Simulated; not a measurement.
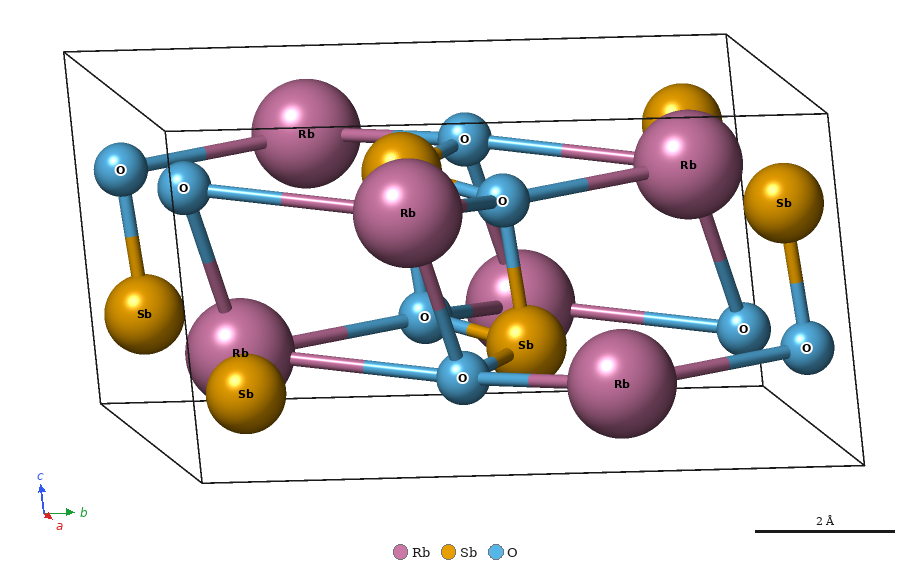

The figure gives a ball-and-stick picture of the atoms, viewed slightly off an axis. The lines enclose the conventional unit cell; boundary atoms appear with their images. Cell: a = 8.06 Å, b = 9.72 Å, c = 5.55 Å, α = 90.00°, β = 121.90°, γ = 90.00°.

About the cell: it is a generated cell, made by putting these elements into a known structure type (the compound may or may not exist in this form), and it is unrelaxed. The program was used for an electronic-structure calculation on it.

Characterise what is shown.

Answer. The solid is RbSbO2. It belongs to space group C2/c (No. 15) and has a base-centred monoclinic lattice. Atoms per cell: 16 (4 Rb, 4 Sb, 8 O). Rb is surrounded by six O at about 3.0 to 3.4 Å. Around each Sb lie four O at about 1.9 to 2.2 Å. The coordination shell of O holds three Rb and two Sb (about 3.0 to 3.4 Å to Rb, 1.9 to 2.2 Å to Sb). With all bonds counted the structure is a three-dimensional framework. Leaving out the bonds to Rb, what remains is SbO2 chains along [001].

Run with DFT, PAW plane waves, r2SCAN and these settings: wavefunction cutoff 500 eV, k-points about 0.22 Å⁻¹ apart, Fermi-Dirac smearing of 0.028 eV, no spin polarisation.

What is the electronic character?

Answer. A semiconductor at this level, with a gap of 2.66 eV on the k-mesh.

List the Bader charges.

Answer. Rb +0.86 e; Sb +1.81 e; O -1.34 e.

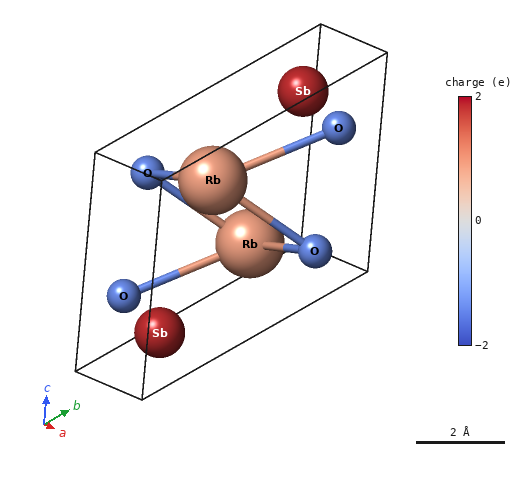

The atoms coloured by those charges. The run's cell of 8 atoms is drawn, so axes and origin can differ from the first picture.

Do the forces and the stress vanish for this geometry?

Answer. No. The largest force is 0.91 eV/Å, on Sb. The pressure is 0.3 GPa, so the cell would expand. The stress isn't hydrostatic: its largest component is 0.8 GPa in size.

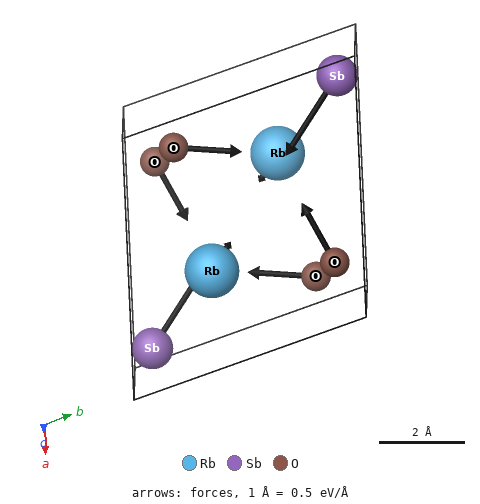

The forces as arrows. The run's cell of 8 atoms is drawn, so axes and origin can differ from the first picture.

Timing: the run behind this (8 atoms in its input) took 3.1 min of wall time on one thread (processor not recorded). The program was a development build.
